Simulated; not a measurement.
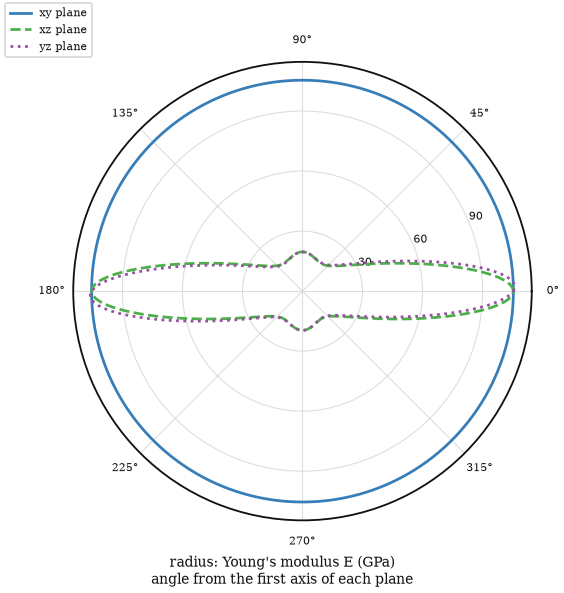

Young's modulus as a function of direction in the xy, xz and yz planes for ZrSe₂, space group P-3m1 (No. 164) (cell built by us, not taken from a database).

Over all directions E runs from 16.5 to 106.2 GPa, a ratio of 6.4, a strong anisotropy. E is 105.4 GPa along x, 105.4 GPa along y and 19.6 GPa along z, and 21.2 GPa along the body diagonal x + y + z. The Hill averages are K = 25.3 GPa and G = 18.2 GPa, Poisson's ratio 0.21; K/G = 1.39.

Calculation: plane-wave density functional theory, PAW datasets, Gaussian smearing 0.05 eV: elastic constants from the stress of strained cells with relaxed atoms, Voigt order in the Cartesian frame of the cell vectors, engineering shear strains. Level: r2SCAN, no spin polarisation.

- PAW set: soft_2
- wave cutoff: 500 eV
- k mesh: 10×10×6
- symmetry use: detected

Structure:
```xyz
3
Lattice="3.8088 0.0000 0.0000 -1.9044 3.2985 0.0000 0.0000 0.0000 6.3971" Properties=species:S:1:pos:R:3 pbc="T T T"
Zr    0.0000    0.0000    0.0000
Se    0.0000    2.1990    1.5624
Se    1.9044    1.0995    4.8347
```

Limits of the calculation: no dispersion term, layers or molecules are underbound.

Cost: the r2SCAN elastic-constant run behind this (3 atoms in its input) took 61 s of wall time on 4 threads of AMD EPYC 9R45 (Zen 5), with a peak memory of 0.97 GiB. The command was `dft run input.yaml --threads 4 --pin off --max-ram 7168MiB --backend cpu --events-out ev --progress --plain --runs-dir out`. The host was shared, so the time is rough. The program was a development build.
